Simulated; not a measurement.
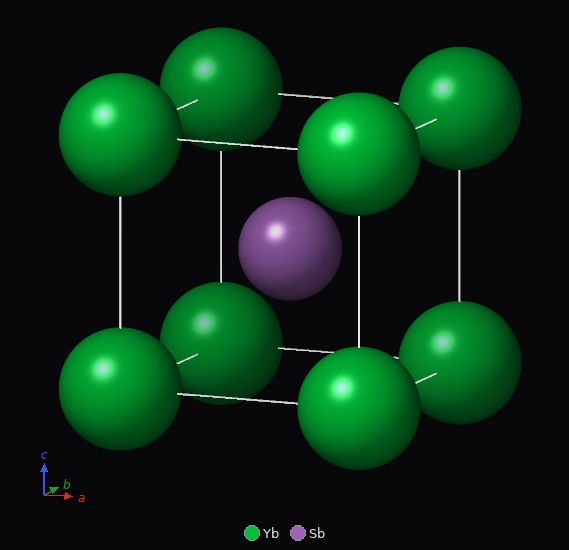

Crystal structure, spheres-only style, seen slightly off an axis. The conventional unit cell is outlined; an atom on or near a face, edge or corner is repeated at each equivalent position.

YbSb, caesium chloride (CsCl, B2) type, space group Pm-3m (No. 221), a = 3.825 Å, b = 3.825 Å, c = 3.825 Å, α = 90.00°, β = 90.00°, γ = 90.00°. Starting structure: a structure type filled with these elements by a generator (whether the compound takes this form wasn't checked). Earlier steps of the study, as a rule a relaxation of our own, may have changed the cell and positions, so they can lie some per cent off the listed ones. It was run through an electronic-structure code as a DFT input.

This one geometry was computed with an electronic-structure code (DFT, plane waves, PAW) at five levels of theory: PBE, r2SCAN, PBE with spin-orbit coupling, PBEsol and LDA.

Question: Which level gives the highest pressure at this volume, and what does that say about its equilibrium volume?

Answer: Highest: PBE (0.0 GPa) and PBE with spin-orbit coupling (-0.4 GPa), which points to the largest equilibrium volume. Lowest, with the smallest volume: LDA (-4.7 GPa). Levels within 0.5 GPa of each other can't be told apart.

Question: How does the band gap change with the level of theory?

Answer: All levels give a metal.

Question: Collect the results in a table.

Answer:
| level | cutoff (eV) | k-mesh of the run's cell | gap (eV) | pressure (GPa) |
| --- | --- | --- | --- | --- |
| PBE | 420 | 10×10×10 | metal | 0.0 |
| r2SCAN | 500 | 10×10×10 | metal | -0.8 |
| PBE with spin-orbit coupling | 420 | 10×10×10 | metal | -0.4 |
| PBEsol | 420 | 10×10×10 | metal | -2.8 |
| LDA | 420 | 10×10×10 | metal | -4.7 |

Gaps are taken on the k-mesh or band path of each run.

Wall time of the runs with 2 atoms in the input: PBE single point, 1.7 s; PBEsol single point, 3 s; LDA single point, 3.9 s; r2SCAN single point, 16 s; PBE single point with spin-orbit coupling, 81 s. They ran on 2 threads of Intel Xeon 6975P-C (Granite Rapids). Launch command: `dft run input.yaml --threads 2 --pin off --max-ram 2662MiB --backend cpu --events-out ev --progress --plain --runs-dir out`. The times give a sense of scale, and aren't a controlled comparison. The hosts were shared with other jobs. The program was a development build.
